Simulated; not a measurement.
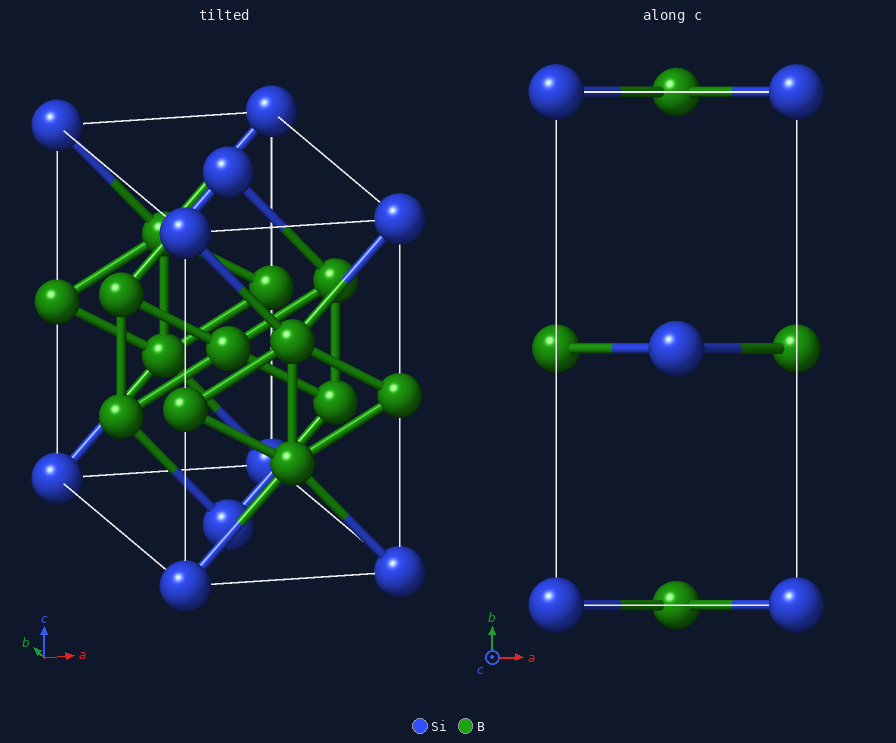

Structure drawing (ball-and-stick), viewed slightly off an axis and along the c axis. Atoms at the boundary of the conventional unit cell (the box) are drawn once for each face, edge or corner they touch. Cell: a = 2.91 Å, b = 6.22 Å, c = 4.75 Å, α = 90.00°, β = 90.00°, γ = 90.00°.

The structure comes from a structure type filled with these elements by a generator (whether the compound takes this form wasn't checked). Earlier steps of the study may have refined or changed the cell and positions. An electronic-structure calculation with the program was run on it.

Q: Explain the picture.

A: The material is SiB$_{3}$. The lattice is base-centred orthorhombic and the space group Cmmm (No. 65). It has 8 atoms to the cell (2 Si, 6 B). Around each Si lie four B in a square planar arrangement at about 2.1 Å. B takes two kinds of site: 4l with three B and two Si (about 1.7 Å to B, 2.1 Å to Si); 2d with four B at about 1.7 Å. The contacts within bonding distance build SiB3 layers parallel to (010).

Calculation details: unnamed code, DFT PBE, scalar-relativistic, plane waves, PAW; plane waves up to 420 eV, k-points about 0.13 Å⁻¹ apart, Gaussian smearing of 0.1 eV, no spin polarisation.

Q: How large a gap does the method give, if there is one?

A: No gap: in this calculation bands cross the Fermi level.

Q: What charge does Bader's analysis assign to each element?

A: Si +1.31 e; B -0.50 to -0.30 e.

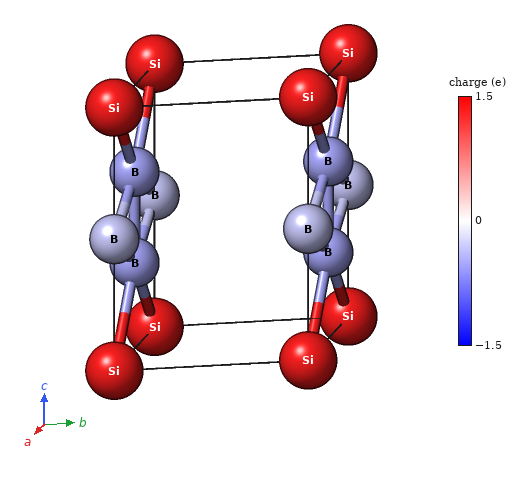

The atoms coloured by those charges. The run's cell of 4 atoms is drawn in a reduced setting, so axes and origin can differ from the first picture.

Q: Has the structure come to rest?

A: Yes. All forces vanish to within 0.01 eV/Å. The pressure is 0.0 GPa, close to zero.

Cost: the PBE single point behind this (4 atoms in its input) needed 87 s of wall time on one thread of Arm Neoverse V2, with a peak memory of 0.67 GiB. The command was `dft run input.yaml --threads 1 --pin off --max-ram 2560MiB --backend cpu --events-out ev --progress --plain --runs-dir out`. The host was shared, so the time is rough. The program was a development build.
